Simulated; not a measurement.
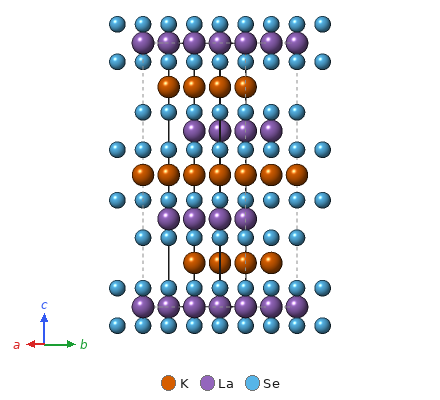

The structure, seen along [210]; the drawing may span several cells.

Structure (in its standard cell), the geometry relaxed with DFT PBEsol, scalar-relativistic, plane waves, PAW; the starting structure was generated, so it need not be a known form of this composition:

```
K La Se
1.0
     4.38544    0.00000    0.00000
    -2.19272    3.79790    0.00000
     0.00000    0.00000   22.55340
K La Se
3 3 6
Direct
  0.66667 0.33333 0.83333
  0.33333 0.66667 0.16667
  0.00000 0.00000 0.50000
  0.00000 0.00000 0.00000
  0.66667 0.33333 0.33333
  0.33333 0.66667 0.66667
  0.33333 0.66667 0.92893
  0.00000 0.00000 0.73774
  0.00000 0.00000 0.26226
  0.66667 0.33333 0.07107
  0.66667 0.33333 0.59560
  0.33333 0.66667 0.40440
```

### Predict the [210] zone-axis pattern (120 kV, kinematic, B = 0.5 Å²).

The spots form a rectangular net whose two shortest vectors correspond to d = 7.52 Å and 2.19 Å, 90.0° apart. They are 0 0 3 and 1 -2 0. The pattern has symmetry 2mm. The lattice centring (R) removes all reflections that break −h + k + l = 3n; reflections such as 2 -4 -9, 2 -4 9 are allowed by the space group alone, but for these atoms absent or too weak to see.

Strongest reflections with d > 0.84 Å, one of each family (|F|² from tabulated Gaussian fits of the electron scattering factors, times a small damping for the curvature of the Ewald sphere):

```tsv
hkl	d (Å)	I (strongest = 100)
1 -2 0	2.193	100
0 0 12	1.879	49
0 0 3	7.518	44
1 -2 12	1.427	25
2 -4 0	1.096	18
0 0 15	1.504	17
```

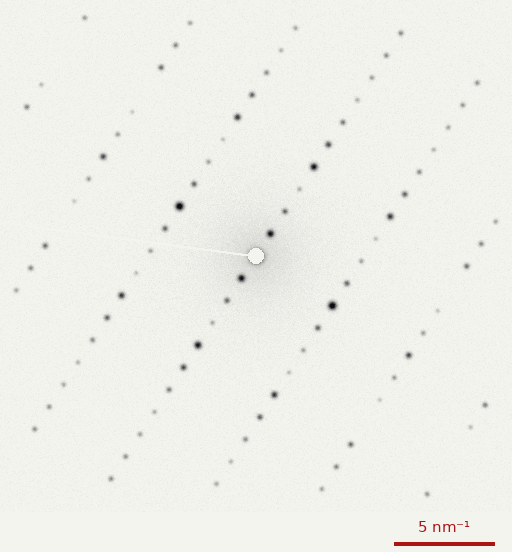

Calculated pattern, seen from the source side with [210] pointing towards the source.

The PBEsol cell relaxation behind this (4 atoms in its input) took 44 s on 4 threads (processor not recorded). The program was a development build.
